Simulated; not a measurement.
A structure file:

```
Gd Se
1.0
     5.98605    0.00000    0.00000
     0.00000    5.98605    0.00000
     0.00000    0.00000    5.98605
Gd Se
4 4
Cartesian
  0.0000 0.0000 2.9930
  0.0000 2.9930 0.0000
  2.9930 0.0000 0.0000
  2.9930 2.9930 2.9930
  0.0000 0.0000 0.0000
  0.0000 2.9930 2.9930
  2.9930 0.0000 2.9930
  2.9930 2.9930 0.0000
```

Say what kind of structure these coordinates give.

The stoichiometry is GdSe. It takes space group Fm-3m (No. 225) on a face-centred cubic lattice. This arrangement goes by the name rock salt (NaCl type). The cell holds 8 atoms (4 Gd, 4 Se), Z = 4. The polyhedra are GdSe6 octahedra; they share corners and edges. Gd bonds to six Se in an octahedral arrangement at 2.99 Å. The coordination shell of Se holds six Gd in an octahedral arrangement at 2.99 Å. The bonds build a three-dimensional framework.

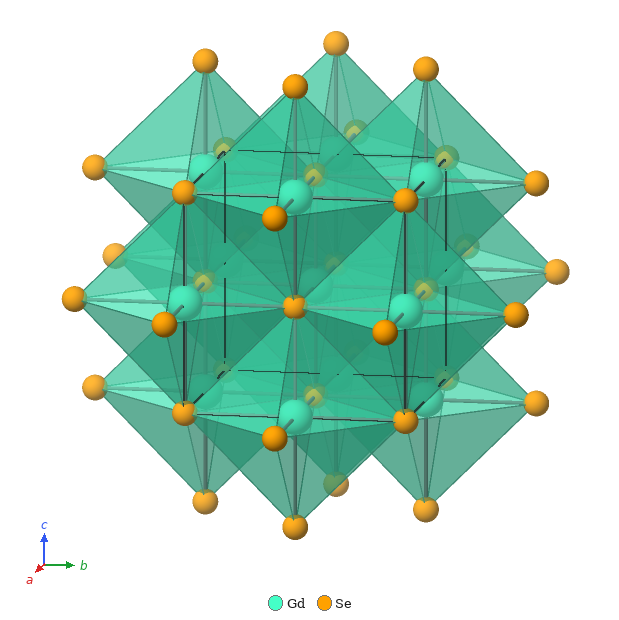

Shown here is a polyhedral view of the crystal, taken slightly off an axis. The conventional unit cell is drawn as a box. Some atoms of the next cells are drawn as well.

Starting structure: a structure type known for this compound. The cell was then strained or its atoms displaced on purpose. It was relaxed at fixed volume with DFT PBE, scalar-relativistic, plane waves, PAW.

PAW datasets: the set soft_1.

Timing: a run of the PBE fixed-volume relaxation behind this (4 atoms in its input) took 18 s of wall time on 2 threads of Intel Xeon 6975P-C (Granite Rapids), with a peak memory of 0.75 GiB. Command: `dft run input.yaml --threads 2 --pin off --max-ram 3072MiB --backend cpu --events-out ev --progress --plain --runs-dir out`. The host was shared, and the program was a development build.
